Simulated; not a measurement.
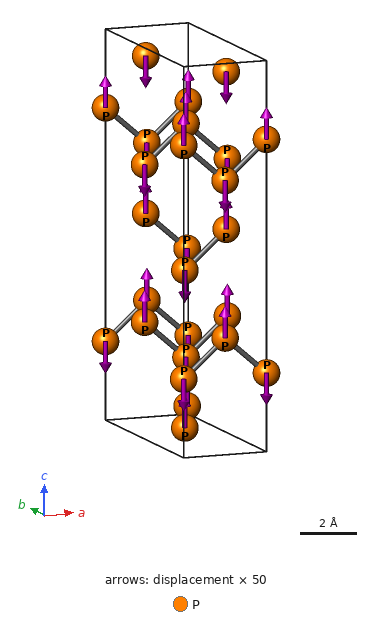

A relaxation of solid P (a generated structure, set up in Fddd). The starting structure is drawn; purple arrows show the displacements (the part carried along by the change of the cell is left out), 50 times their true length.

Style: ball-and-stick. Shown: the conventional cell (4 times the calculation's cell), slightly off an axis. Lengths and directions refer to the drawn axes.

Method: DFT PBE, scalar-relativistic, plane waves, PAW. (plane-wave cutoff 420 eV; k-point mesh 16 × 16 × 16; occupations gaussian; smearing width 0.1 eV; no spin polarisation; cell and atoms relaxed; force threshold 0.01 eV/Å; at most 80 steps)

Question: What happened in the run?

Answer: The energy falls by 1.2 meV per atom in 5 accepted moves (6 points after the start). Largest force component: 0.09 eV/Å at the start, under 0.0001 eV/Å at the end. Pressure: 0.13 GPa at the start and −0.02 GPa at the end. The SCF was repeated once at an unchanged geometry on a basis and grid sized afresh for the cell, which shifted the energy by 0.1 meV per atom at most. The largest moves relative to the cell, 0.024 Å, are those of P atoms. Cell: a 3.206 → 3.211 Å (+0.2 %), b 7.730 → 7.666 Å (−0.8 %), c 14.361 → 13.982 Å (−2.6 %). Volume −3.3 %. Among the contacts that change: P–P 2.127 → 2.136 Å. The space group stays Fddd (No. 70).

The PBE cell relaxation behind this (4 atoms in its input) needed 8 min of wall time on one thread of Arm Neoverse V1, with a peak memory of 0.93 GiB. Launch command: `dft run input.yaml --threads 1 --pin off --max-ram 2560MiB --backend cpu --events-out ev --progress --plain --runs-dir out`. The host was shared with other jobs. The program was a development build.
